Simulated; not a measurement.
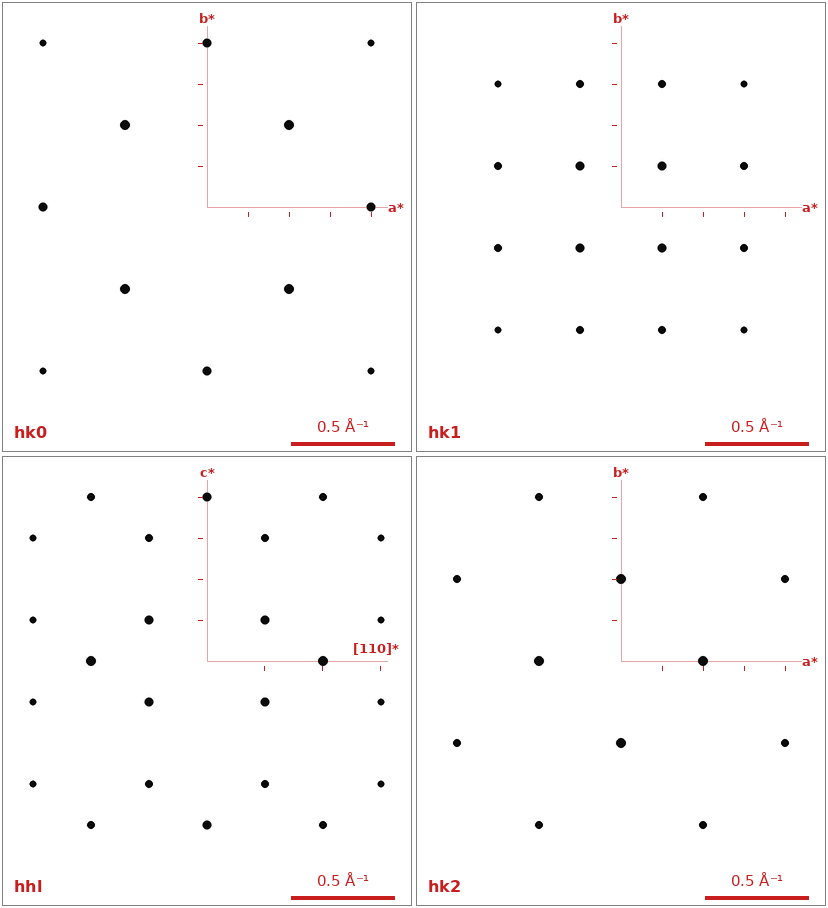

Four undistorted layers of reciprocal space, calculated for a single crystal (X-rays, kinematic |F|², B = 0.5 Å²). Tick marks count the reciprocal lattice steps of the conventional cell along each axis.

The compound is Ni. Structure: the input geometry of an electronic-structure calculation (not necessarily at equilibrium); the starting structure was generated, so it need not be a known form of this composition.

Q: Read the reciprocal cell and give the direct cell.

A: a* = 0.200, b* = 0.200, c* = 0.200 Å⁻¹; the cell is cubic with a = 5.01 Å.

Q: Which reflection conditions do the layers show?

A: Reflections are present only under these conditions. hkl: h + k = 2n, h + l = 2n; hk0: h = 2n, h + k = 4n; hhl: h + l = 2n; h00: h = 4n. The lattice is face-centred (F). Further gaps, such as 2 2 2, 4 4 2, come from atoms on special positions, not from the group's general conditions.

Q: Which space groups fit?

A: The intensities have Laue symmetry m-3m (the hk0 layer shows 4mm, hk1 shows 4mm). With these conditions only Fd-3m (No. 227) fits.

Run time: the run behind this (2 atoms in its input) took 11 s of wall time on 2 threads of Arm Neoverse V1. The host was shared, and the program was a development build.
